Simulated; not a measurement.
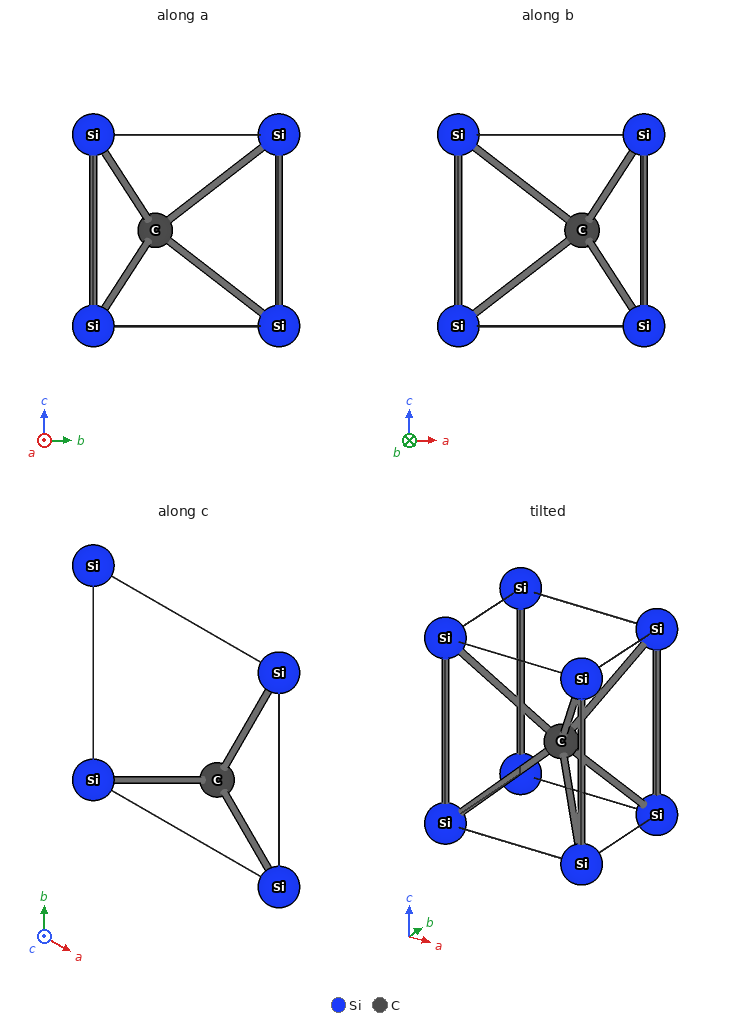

The image is a ball-and-stick drawing of a crystal, viewed along the a axis, along the b axis, along the c axis and slightly off an axis. The conventional unit cell is drawn as a box.

Lattice parameters: a = 2.865 Å, b = 2.865 Å, c = 2.559 Å, α = 90.00°, β = 90.00°, γ = 120.00°. Put a along x and b in the xy plane.

> Record the structure as a POSCAR file.

```
Si C
1.0
     2.865    0.000    0.000
    -1.433    2.481    0.000
     0.000    0.000    2.559
Si C
1 1
Direct
  0.0000 0.0000 0.0000
  0.6667 0.3333 0.5000
```

It goes back to a structure type filled with these elements by a generator (whether the compound takes this form wasn't checked). Earlier steps of the study, as a rule a relaxation of our own, may have changed the cell and positions, so they can lie some per cent off the listed ones. It was the input of a calculation with the program.

Time and hardware: a run of the PBE single point behind this (2 atoms in its input) took 2.4 s on one thread of Arm Neoverse V2, with a peak memory of 0.25 GiB. The host was shared, and the program was a development build.
